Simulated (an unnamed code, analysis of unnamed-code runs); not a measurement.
# Migration in SnO2 (P4_2/mnm): V_O hop (2.9 Å), charge +2

Wanted: path and barrier of a jump of O in SnO2 (P4_2/mnm) at charge +2. The case: V_O hop (2.9 Å), in a cell of 72 host atoms with 1 O taken out.

Calculated with the unnamed code; plane-wave PAW DFT, PBEsol; nudged elastic band between two relaxed defect structures at fixed charge in a uniform background.

### 1. The structure

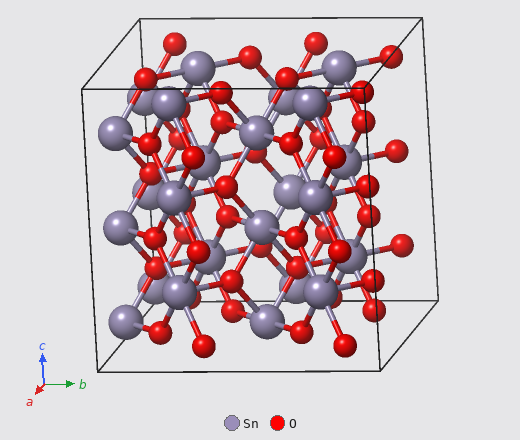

The cell as given, slightly off an axis (tin purple, oxygen red).

The cell holds 71 atoms: 24 Sn and 47 O. Its edges and angles: a = 9.537 Å, b = 9.537 Å, c = 9.637 Å, α = 90.0°, β = 90.0°, γ = 90.0°. It derives from SnO2 (space group P4_2/mnm). Nearest the centre at fractional (0.375, 0.472, 0.417): O12 at 1.46 Å, Sn61 at 1.46 Å, O44 at 2.36 Å, Sn7 at 2.56 Å, O22 at 2.70 Å, O18 at 2.70 Å, Sn67 at 2.70 Å, O28 at 2.85 Å. The cell carries charge +2.

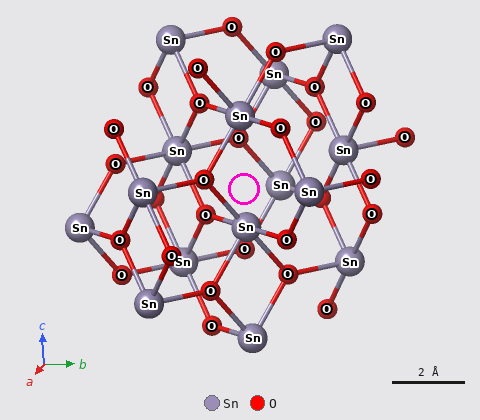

The atoms within 5 Å of the centre. A ring marks the middle of the ideal hop wherever no atom is near it.

The cell's shortest repeat is 9.5 Å.

### 2. Relaxation of the start point, charge +2

The ends come first: from an unrelaxed start the top is counted from too high an energy, and the barrier comes out too low. Small random displacements break the symmetry of the ideal sites, so that the defect can distort if it gains by it. The charge of +2 is set by the electron count, and a uniform background keeps the cell neutral.

Input file qp2.start/input.yaml:

```yaml
crystal:
  lattice:
    - [9.53680188, 0.0, 0.0]
    - [0.0, 9.53680188, 0.0]
    - [0.0, 0.0, 9.63728464]
  atoms:
    - { symbol: Sn, position: [0.25, 0.25, 0.16666667] }
    - { symbol: Sn, position: [0.0, 0.0, 0.0] }
    - { symbol: O, position: [0.09687292, 0.40312708, 0.16666667] }
    - { symbol: O, position: [0.40312708, 0.09687292, 0.16666667] }
    - { symbol: O, position: [0.15312708, 0.15312708, 0.0] }
    - { symbol: O, position: [0.34687292, 0.34687292, 0.0] }
    - { symbol: Sn, position: [0.25, 0.25, 0.5] }
    - { symbol: Sn, position: [0.0, 0.0, 0.33333333] }
    - { symbol: O, position: [0.09687292, 0.40312708, 0.5] }
    - { symbol: O, position: [0.40312708, 0.09687292, 0.5] }
    - { symbol: O, position: [0.15312708, 0.15312708, 0.33333333] }
    - { symbol: O, position: [0.34687292, 0.34687292, 0.33333333] }
    - { symbol: Sn, position: [0.25, 0.25, 0.83333333] }
    - { symbol: Sn, position: [0.0, 0.0, 0.66666667] }
    - { symbol: O, position: [0.09687292, 0.40312708, 0.83333333] }
    - { symbol: O, position: [0.40312708, 0.09687292, 0.83333333] }
    - { symbol: O, position: [0.15312708, 0.15312708, 0.66666667] }
    - { symbol: O, position: [0.34687292, 0.34687292, 0.66666667] }
    - { symbol: Sn, position: [0.25, 0.75, 0.16666667] }
    - { symbol: Sn, position: [0.0, 0.5, 0.0] }
    - { symbol: O, position: [0.09687292, 0.90312708, 0.16666667] }
    - { symbol: O, position: [0.40312708, 0.59687292, 0.16666667] }
    - { symbol: O, position: [0.15312708, 0.65312708, 0.0] }
    - { symbol: O, position: [0.34687292, 0.84687292, 0.0] }
    - { symbol: Sn, position: [0.25, 0.75, 0.5] }
    - { symbol: Sn, position: [0.0, 0.5, 0.33333333] }
    - { symbol: O, position: [0.09687292, 0.90312708, 0.5] }
    - { symbol: O, position: [0.15312708, 0.65312708, 0.33333333] }
    - { symbol: O, position: [0.34687292, 0.84687292, 0.33333333] }
    - { symbol: Sn, position: [0.25, 0.75, 0.83333333] }
    - { symbol: Sn, position: [0.0, 0.5, 0.66666667] }
    - { symbol: O, position: [0.09687292, 0.90312708, 0.83333333] }
    - { symbol: O, position: [0.40312708, 0.59687292, 0.83333333] }
    - { symbol: O, position: [0.15312708, 0.65312708, 0.66666667] }
    - { symbol: O, position: [0.34687292, 0.84687292, 0.66666667] }
    - { symbol: Sn, position: [0.75, 0.25, 0.16666667] }
    - { symbol: Sn, position: [0.5, 0.0, 0.0] }
    - { symbol: O, position: [0.59687292, 0.40312708, 0.16666667] }
    - { symbol: O, position: [0.90312708, 0.09687292, 0.16666667] }
    - { symbol: O, position: [0.65312708, 0.15312708, 0.0] }
    - { symbol: O, position: [0.84687292, 0.34687292, 0.0] }
    - { symbol: Sn, position: [0.75, 0.25, 0.5] }
    - { symbol: Sn, position: [0.5, 0.0, 0.33333333] }
    - { symbol: O, position: [0.59687292, 0.40312708, 0.5] }
    - { symbol: O, position: [0.90312708, 0.09687292, 0.5] }
    - { symbol: O, position: [0.65312708, 0.15312708, 0.33333333] }
    - { symbol: O, position: [0.84687292, 0.34687292, 0.33333333] }
    - { symbol: Sn, position: [0.75, 0.25, 0.83333333] }
    - { symbol: Sn, position: [0.5, 0.0, 0.66666667] }
    - { symbol: O, position: [0.59687292, 0.40312708, 0.83333333] }
    - { symbol: O, position: [0.90312708, 0.09687292, 0.83333333] }
    - { symbol: O, position: [0.65312708, 0.15312708, 0.66666667] }
    - { symbol: O, position: [0.84687292, 0.34687292, 0.66666667] }
    - { symbol: Sn, position: [0.75, 0.75, 0.16666667] }
    - { symbol: Sn, position: [0.5, 0.5, 0.0] }
    - { symbol: O, position: [0.59687292, 0.90312708, 0.16666667] }
    - { symbol: O, position: [0.90312708, 0.59687292, 0.16666667] }
    - { symbol: O, position: [0.65312708, 0.65312708, 0.0] }
    - { symbol: O, position: [0.84687292, 0.84687292, 0.0] }
    - { symbol: Sn, position: [0.75, 0.75, 0.5] }
    - { symbol: Sn, position: [0.5, 0.5, 0.33333333] }
    - { symbol: O, position: [0.59687292, 0.90312708, 0.5] }
    - { symbol: O, position: [0.90312708, 0.59687292, 0.5] }
    - { symbol: O, position: [0.65312708, 0.65312708, 0.33333333] }
    - { symbol: O, position: [0.84687292, 0.84687292, 0.33333333] }
    - { symbol: Sn, position: [0.75, 0.75, 0.83333333] }
    - { symbol: Sn, position: [0.5, 0.5, 0.66666667] }
    - { symbol: O, position: [0.59687292, 0.90312708, 0.83333333] }
    - { symbol: O, position: [0.90312708, 0.59687292, 0.83333333] }
    - { symbol: O, position: [0.65312708, 0.65312708, 0.66666667] }
    - { symbol: O, position: [0.84687292, 0.84687292, 0.66666667] }
total_charge: 2
basis:
  ecutwfc: 420
  xc_grid: 2
hamiltonian:
  xc: pbesol
kpoints:
  mp_grid: { grid: [1, 1, 1], shift: [0.25, 0.25, 0.25] }
scf:
  occupations: { method: fixed }
  max_iter: 150
output:
  forces: true
relax:
  f_tol: 0.02
  max_steps: 70
  random_displacement: { amplitude: 0.03, seed: 206 }
```

Run with:

```sh
$ dft run input.yaml --threads 4 --pin off --max-ram 14131MiB --backend cpu --events-out ev --progress --plain --runs-dir out
```

Numbers of over 12 decimals in the logs are rounded to 6 here.

The program printed:

```text
[... repeated set-up lines and file paths are left out, and long positions are rounded to six places ...]
The last accepted step is kept in <dir> (removed where the run ends without a failure and the disk answers)
Engine: dft, aarch64-unknown-linux-gnu
Pseudopotentials: kind: paw
Pseudopotential: Sn, paw, valence charge 14, recommended cutoff 420 eV (normal), Sn.paw
Pseudopotential: O, paw, valence charge 6, recommended cutoff 420 eV (normal), O.paw
Functional definition: PBEsol
  exchange = pbesol_x
  correlation = pbesol_c
Crystal: 71 atoms, lattice volume = 876.517 Å³
Basis set: ecut = 420 eV, 17113 PW (Γ), exchange–correlation on 128×128×144 points (8 copies of the dense FFT grid, shifted against one another)
Bands: 379, of which v1, the nominal top of the filled ones, is band 308 counted from 1 (307 counted from 0)
Symmetry: 1 space group operations
k-points: 1
Non-local potential: Sn, projectors of the file, l = 0: 2, l = 1: 2, l = 2: 2, l = 3: 2
Non-local potential: O, projectors of the file, l = 0: 2, l = 1: 2, l = 2: 1
PAW form: soft (Blöchl's): semilocal exchange-correlation on the pseudo side does not see the compensation charge
PAW frozen core: Sn, regenerated for the run's functional, and the local potential with it (the file was generated under x = pbe(κ = 0.804, μ = 0.219515), c = pbe(β = 0.066725))
PAW frozen core: O, regenerated for the run's functional, and the local potential with it (the file was generated under x = pbe(κ = 0.804, μ = 0.219515), c = pbe(β = 0.066725))
PAW one-centre angular grid: Sn, 590 points (default); XC on 64 Gauss nodes
PAW one-centre angular grid: O, 110 points (default); XC on 64 Gauss nodes
Initial density: superposition of atomic densities (neutral atoms scaled as one to the charged cell's electrons: chi_scale 0, normalization atom), corrected by the library's trained network
Initial wavefunctions: pseudopotential atomic-orbital guess
Functional: x = pbesol(κ = 0.804, μ = 0.123457), c = pbesol(β = 0.046)
SCF iter   1: F=—  HF=-169174.300374 eV  |F-HF|=—  |Δ(HF+E_count)|=         —  Δρ=1.47e-2  dr2=3.65e0  ethr=1.77e-3  ⟨swp⟩=4.0  Hψ=1228  notcnv=0  defer=69
preconditioner: auto → Resta (q_TF=auto, 2.573 Å⁻¹)  ε∞=3.6  [insulator: Δε(μ)=1.012 eV  Ē_g=19.307 eV  n_scr=250 (ndim 8)  ℏωp=31.1 eV  f_vac=0.029  ε∞_Penn≈3.6]
SCF iter   2: F=—  HF=-169173.400353 eV  |F-HF|=—  |Δ(HF+E_count)|=   9.00e-1  Δρ=5.26e-3  dr2=5.41e-1  ethr=5.92e-4  ⟨swp⟩=2.0  Hψ=512  notcnv=0  defer=69
SCF iter   3: F=—  HF=-169173.271855 eV  |F-HF|=—  |Δ(HF+E_count)|=   1.28e-1  Δρ=2.69e-3  dr2=8.12e-2  ethr=8.78e-5  ⟨swp⟩=3.0  Hψ=625  notcnv=0  defer=69
SCF iter   4: F=—  HF=-169173.251392 eV  |F-HF|=—  |Δ(HF+E_count)|=   2.05e-2  Δρ=1.35e-3  dr2=1.66e-2  ethr=1.32e-5  ⟨swp⟩=3.0  Hψ=624  notcnv=0  defer=69
SCF iter   5: F=—  HF=-169173.249484 eV  |F-HF|=—  |Δ(HF+E_count)|=   1.91e-3  Δρ=8.52e-4  dr2=6.64e-3  ethr=2.69e-6  ⟨swp⟩=2.0  Hψ=622  notcnv=0  defer=69
SCF iter   6: F=—  HF=-169173.249504 eV  |F-HF|=—  |Δ(HF+E_count)|=   2.06e-5  Δρ=2.14e-4  dr2=3.51e-4  ethr=1.08e-6  ⟨swp⟩=2.0  Hψ=522  notcnv=0  defer=69
SCF iter   7: F=—  HF=-169173.249588 eV  |F-HF|=—  |Δ(HF+E_count)|=   8.42e-5  Δρ=1.36e-4  dr2=1.42e-4  ethr=5.69e-8  ⟨swp⟩=2.0  Hψ=618  notcnv=0  defer=69
SCF iter   8: F=-169173.249595 eV  HF=-169173.249594 eV  |F-HF|=1.36e-6  |Δ(HF+E_count)|=   5.22e-6  Δρ=3.57e-5  dr2=9.78e-6  ethr=1.62e-9  ⟨swp⟩=3.0  Hψ=1328  notcnv=0
SCF 1 converged in 8 iterations: F = -169173.249595 eV  dr2 = 9.78e-6
  greatest PAW one-centre occupation: 0.997 electrons in one spin orbital (limit 2), on the Sn atom at site 7 (counted from 0), in its partial waves of l = 2
relax step   1: F+E_penalty+E_count = -169173.24959494 eV  Δ(F+E_penalty+E_count) = +0.000e0 eV  max|allowed force component| = 2.544e0 eV/Å  Δτ_max = 0.0000 Å  (8 SCF iters, dr2 threshold 1.00e-5 eV, accepted)
[... the SCF cycles and remarks between the steps are left out from here to the last step ...]
relax step   2: F+E_penalty+E_count = -169175.04241983 eV  Δ(F+E_penalty+E_count) = -1.793e0 eV  max|allowed force component| = 7.961e-1 eV/Å  Δτ_max = 0.1971 Å  (7 SCF iters, dr2 threshold 1.00e-4 eV, accepted)
relax step   3: F+E_penalty+E_count = -169175.33199015 eV  Δ(F+E_penalty+E_count) = -2.896e-1 eV  max|allowed force component| = 1.294e-1 eV/Å  Δτ_max = 0.0929 Å  (7 SCF iters, dr2 threshold 3.96e-5 eV, accepted)
relax step   4: F+E_penalty+E_count = -169175.33919950 eV  Δ(F+E_penalty+E_count) = -7.209e-3 eV  max|allowed force component| = 8.953e-2 eV/Å  Δτ_max = 0.0315 Å  (7 SCF iters, dr2 threshold 1.05e-6 eV, accepted)
relax step   5: F+E_penalty+E_count = -169175.34298753 eV  Δ(F+E_penalty+E_count) = -3.788e-3 eV  max|allowed force component| = 4.464e-3 eV/Å  Δτ_max = 0.0112 Å  (7 SCF iters, dr2 threshold 5.01e-7 eV, accepted)
iter 1 solved again at ethr=7.98e-12 eV; its pass at ethr=3.10e-3 eV (dr2=4.92e-8 eV) is discarded
SCF iter   1: F=—  HF=-169175.342949 eV  |F-HF|=—  |Δ(HF+E_count)|=         —  Δρ=2.98e-6  dr2=5.01e-8  ethr=7.98e-12  ⟨swp⟩=2.0  Hψ=868  notcnv=0  defer=67
SCF iter   2: F=-169175.342988 eV  HF=-169175.342988 eV  |F-HF|=9.28e-9  |Δ(HF+E_count)|=   3.88e-5  Δρ=1.72e-6  dr2=2.14e-8  ethr=7.98e-12  ⟨swp⟩=4.0  Hψ=1140  notcnv=0
SCF 6 converged in 2 iterations: F = -169175.342988 eV  dr2 = 2.14e-8
relax step   6: F+E_penalty+E_count = -169175.34298753 eV  Δ(F+E_penalty+E_count) = -1.543e-9 eV  max|allowed force component| = 4.472e-3 eV/Å  Δτ_max = 0.0000 Å  (2 SCF iters, accepted)
SCF converged after 2 iterations
Free energy (F): -169175.342988 eV
Harris-Foulkes:  -169175.342988 eV  (|F-HF|=9.28e-9)
Internal energy: -169175.342988 eV  (E = F + TS)
E sigma→0 (E₀):  -169175.342988 eV
Fermi energy:    8.812944 eV
--- Per-component energies (eV) ---
  E_band       = -1712.812247
  E_kinetic    = 12745.239832
  E_local      = -35187.116136  (includes V_loc(G=0)·N_el)
  E_nonlocal   = 1615.539471
  E_hartree    = 18174.421348
  E_xc         = -12430.110056
  E_vxc        = -6619.040213  (∫ρ·V_xc dr)
  E_paw        = -104999.524405  (= ΣΔE_a)
  E_vpaw       = -10616.395470  (= ΣTr[D̂ρ^β])
  E_aug_tail   = 0.115807  (compensation charges beyond the density's cutoff)
  E_ewald      = -49102.403534
  E_core_change = 8.494686  (= ΣΔE_core)
  E_smearing   = -0.000000  (= −TS)
  E_closure    = -0.000000  (closes the sum)
  E_deformation_potential = 34.756538  (in the stress; not in F)
  Σ components = -169175.342988   (vs F -169175.342988, Δ=0.00e0)
--- Forces (eV/Å), atoms counted from 1 ---
  atom   1  Sn     0.00049955     0.00111162    -0.00122745
  atom   2  Sn    -0.00220504     0.00099264     0.00051289
  [... 4 atoms left out ...]
  atom   7  Sn     0.00197854    -0.00058733    -0.00124257
  [... 1 atom left out ...]
  atom   9  O      0.00237713    -0.00123586     0.00076675
  [... 2 atoms left out ...]
  atom  12  O     -0.00344176     0.00062089     0.00007517
  [... 5 atoms left out ...]
  atom  18  O     -0.00176479     0.00050330     0.00134786
  [... 3 atoms left out ...]
  atom  22  O      0.00143571    -0.00006962    -0.00017457
  [... 2 atoms left out ...]
  atom  25  Sn    -0.00166327     0.00101173     0.00026984
  [... 2 atoms left out ...]
  atom  28  O     -0.00017175    -0.00057753    -0.00232588
  [... 15 atoms left out ...]
  atom  44  O      0.00007317    -0.00212048     0.00140151
  [... 16 atoms left out ...]
  atom  61  Sn     0.00080350    -0.00146643     0.00447171
  [... 5 atoms left out ...]
  atom  67  Sn     0.00224068    -0.00117705    -0.00428315
  [... 4 atoms left out ...]
  max |Σ_I F_I| component: 2.11e-5 eV/Å
--- Relaxed structure (6 steps of the walk, 6 accepted, 0 SCFs on fresh bases) ---
  F+E_penalty+E_count = -169175.34298753 eV   max|allowed force component| = 4.472e-3 eV/Å
  atoms:
    - { symbol: Sn, position: [0.248949, 0.250399, 0.165861] }
    - { symbol: Sn, position: [0.005753, -0.005715, -0.000397] }
    [... 4 atoms left out ...]
    - { symbol: Sn, position: [0.249013, 0.249479, 0.499616] }
    [... 1 atom left out ...]
    - { symbol: O, position: [0.093890, 0.400084, 0.499603] }
    [... 2 atoms left out ...]
    - { symbol: O, position: [0.346940, 0.353762, 0.335569] }
    [... 5 atoms left out ...]
    - { symbol: O, position: [0.346892, 0.353931, 0.663625] }
    [... 3 atoms left out ...]
    - { symbol: O, position: [0.405580, 0.594277, 0.168844] }
    [... 2 atoms left out ...]
    - { symbol: Sn, position: [0.233481, 0.766592, 0.499615] }
    [... 2 atoms left out ...]
    - { symbol: O, position: [0.162313, 0.646996, 0.338859] }
    [... 15 atoms left out ...]
    - { symbol: O, position: [0.587742, 0.412461, 0.499606] }
    [... 16 atoms left out ...]
    - { symbol: Sn, position: [0.513289, 0.486682, 0.318467] }
    [... 5 atoms left out ...]
    - { symbol: Sn, position: [0.513353, 0.486763, 0.680750] }
    [... 4 atoms left out ...]
```

The job ended after 98 s (4 threads of Arm Neoverse V1, shared host; peak memory 1.8 GiB; 6.2 min of CPU time).

Step by step:

| step | energy less that of the first step (eV) | largest force component (eV/Å) |
| --- | --- | --- |
| 1 | 0.0000 | 2.5435 |
| 2 | -1.7928 | 0.7961 |
| 3 | -2.0824 | 0.1294 |
| 4 | -2.0896 | 0.0895 |
| 5 | -2.0934 | 0.0045 |
| 6 | -2.0934 | 0.0045 |

The atoms that moved most (Å, from the sites as typed, ahead of the random displacement, the mean shift of all atoms taken out):

```
atom      dx      dy      dz  length
Sn25  -0.160   0.161   0.000   0.227
Sn61   0.124  -0.125  -0.140   0.224
Sn67   0.125  -0.124   0.139   0.224
 O44  -0.090   0.091   0.000   0.128
 O29   0.058  -0.088   0.057   0.120
 O35   0.058  -0.086  -0.057   0.119
 O27  -0.082   0.084   0.000   0.118
 O34   0.086  -0.056  -0.057   0.118
```

Neighbours of O12 at the end:

| atom | distance (Å) |
| --- | --- |
| Sn61 | 2.037 |
| Sn7 | 2.088 |
| Sn1 | 2.126 |
| O11 | 2.650 |
| O44 | 2.844 |
| O22 | 2.856 |
| O9 | 2.919 |
| O3 | 2.925 |
| O10 | 2.973 |

This step gave:

- free energy: -169175.3430 eV
- r.m.s. move of the farther half of the atoms: 0.04241 Å
- largest move from the ideal geometry of this structure, a common shift of the far atoms taken out: 0.2281 Å

The relaxation gained 2.093 eV and ended with a largest force component of 0.0045 eV/Å.

(Continued in part 2 of 5.)

[Logs are printed without paths, hosts, clocks, repeated set-up lines and the standing remarks that a program may print on its own settings, such as how far it seeks lower states.]

[Hosts, paths, dates, database ids (printed as entryN), source tags and the programs' standing remarks are cut or masked in the printed files.]
